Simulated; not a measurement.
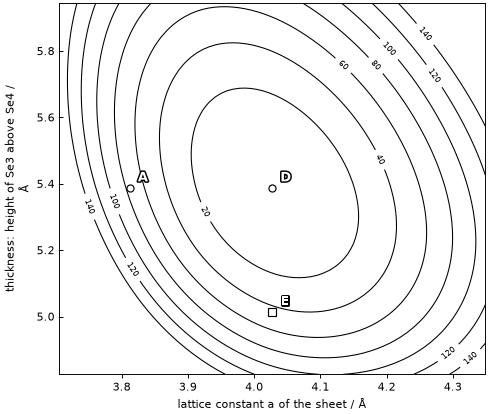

A two-dimensional sheet of InSe of the M2X2 type (4 atoms in the cell). The lattice constant and the thickness of a sheet are varied, nothing relaxed. The first coordinate is: lattice constant a of the sheet (both vectors scaled alike); the second: thickness: height of Se3 above Se4, all heights scaled alike. The grid has 7 × 7 points. Points are written as (first, second). Energies: meV/atom, counted from the lowest grid point. Computed with DFT PBE+D3(BJ), scalar-relativistic, plane waves, PAW. Settings: cutoff 420 eV, k-mesh 9×9×1, gaussian smearing 0.02 eV, no spin polarisation.

In the figure: contour lines labelled in meV/atom (none above 140), lettered points. Between grid points the surface is interpolated.

Is E the lowest point of the computed grid?

No. E lies 45 meV/atom above the lowest grid point, which is at (4.027 Å, 5.386 Å).

What kind of point is each of A, D, E: minimum, saddle, maximum or slope?

A: on a slope; D: minimum; E: on a slope. (In these two coordinates alone; a stationary point may lie a little off the grid point.)

Rank the lettered points by energy, lowest first.

D (0 meV/atom), E (45 meV/atom), A (76 meV/atom).

PAW datasets: the set soft_1.

Time and hardware: the run behind this (4 atoms in its input) needed 18 min on 2 threads of Arm Neoverse N1. Command: `dft run input.yaml --threads 2 --pin off --max-ram 6144MiB --backend cpu --events-out ev --progress --plain --runs-dir out`. The host was shared with other jobs. The program was a development build.
